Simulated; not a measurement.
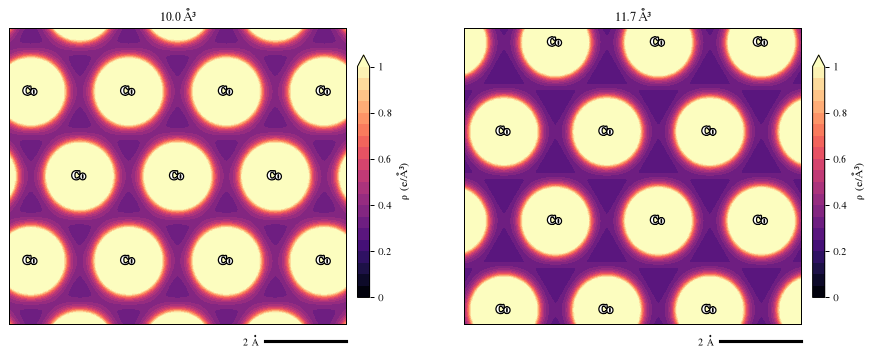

Co. The valence electron density of cells scaled evenly to different volumes (given per atom above each panel), on the (111) plane of each (indices in the axes of the cell below), at one length scale and on one colour scale.

A generated structure, not necessarily the stable one; spin-polarised.

The calculation used an electronic-structure code, DFT, PBEsol, plane waves (420 eV) with PAW, scalar-relativistic.

The largest cell:

```yaml
crystal:
  lattice:
    - [0.00000, 1.80166, 1.80166]
    - [1.80166, 0.00000, 1.80166]
    - [1.80166, 1.80166, 0.00000]
  atoms:
    - { symbol: Co, position: [0.00000, 0.00000, 0.00000] }
```

| volume (Å³/atom) | Co–Co contact in the plane (Å) | ρ at its midpoint (e/Å³) | largest moment (μB) | 
| --- | --- | --- | --- |
| 10.03 | 2.420 | 0.385 | 1.62 | 
| 10.44 | 2.453 | ? | ? | 
| 11.70 | 2.548 | 0.306 | 1.76 | 

Q: What values belong in the row with question marks?

A: Over the known rows ln ρ falls by 1.79 per Å of Co–Co distance (the line through the two), which gives 0.363 e/Å³ at 2.453 Å; the calculation gives 0.361 e/Å³. For the largest moment, a straight line in volume between the neighbouring rows gives 1.65 μB; the calculation gives 1.67.

Run times: 3 timed runs behind this took 2.9 to 7 s of wall time each, on 2 threads (processor not recorded). The program was a development build.
